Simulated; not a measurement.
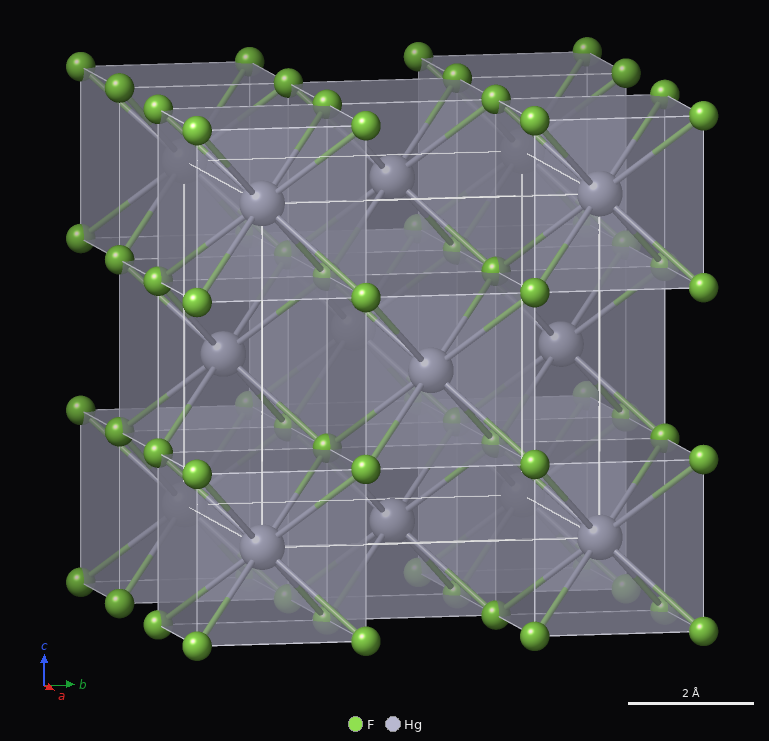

Drawn in the polyhedral manner and seen slightly off an axis. The drawn cell (a repeat of the simulation cell) is outlined; an atom on or near a face, edge or corner is repeated at each equivalent position. A few atoms beyond the faces are included.

HgF₂, a = 5.526 Å, b = 5.547 Å, c = 5.547 Å, α = 90.00°, β = 90.00°, γ = 90.00°. Strictly the space group is I4/mmm (No. 139, within 0.01 Å). It is a distorted form of a face-centred cubic structure, space group Fm-3m (No. 225) within 0.25 Å: fluorite (CaF₂ type). Its origin is a structure type filled with these elements by a generator (whether the compound takes this form wasn't checked). The cell was then strained or its atoms displaced on purpose. It was run through an electronic-structure code as a DFT input.

This one geometry was computed with an electronic-structure code (DFT, plane waves, PAW) at three levels of theory: PBE, HSE06 and r2SCAN. It was relaxed with r2SCAN and then strained.

Q: Which level gives the highest pressure at this volume, and what does that say about its equilibrium volume?

A: Highest: PBE (5.5 GPa), which points to the largest equilibrium volume. Lowest, with the smallest volume: r2SCAN (0.4 GPa). Levels within 0.5 GPa of each other can't be told apart.

Q: How does the band gap change with the level of theory?

A: PBE: a gap of 0.94 eV, direct; r2SCAN: a gap of 1.49 eV, direct; HSE06: a gap of 2.90 eV, direct.

Q: Collect the results in a table.

A:
| level | cutoff (eV) | k-mesh of the run's cell | gap (eV) | pressure (GPa) |
| --- | --- | --- | --- | --- |
| PBE | 420 | 8×8×8 | 0.94 | 5.5 |
| HSE06 | 420 | 6×6×6 | 2.90 | 1.4 |
| r2SCAN | 500 | 8×8×8 | 1.49 | 0.4 |

Gaps are taken on the k-mesh, the band path or extra points of each run.

Wall time of the runs with 3 atoms in the input: PBE single point, 1.9 s; r2SCAN single point, 4.2 s; HSE06 single point, 62 s. They ran on 4 threads of Arm Neoverse N1. Launch command: `dft run input.yaml --threads 4 --pin off --max-ram 3686MiB --backend cpu --events-out ev --progress --plain --runs-dir out`. The times give a sense of scale, and aren't a controlled comparison. The hosts were shared with other jobs. The program was a development build.
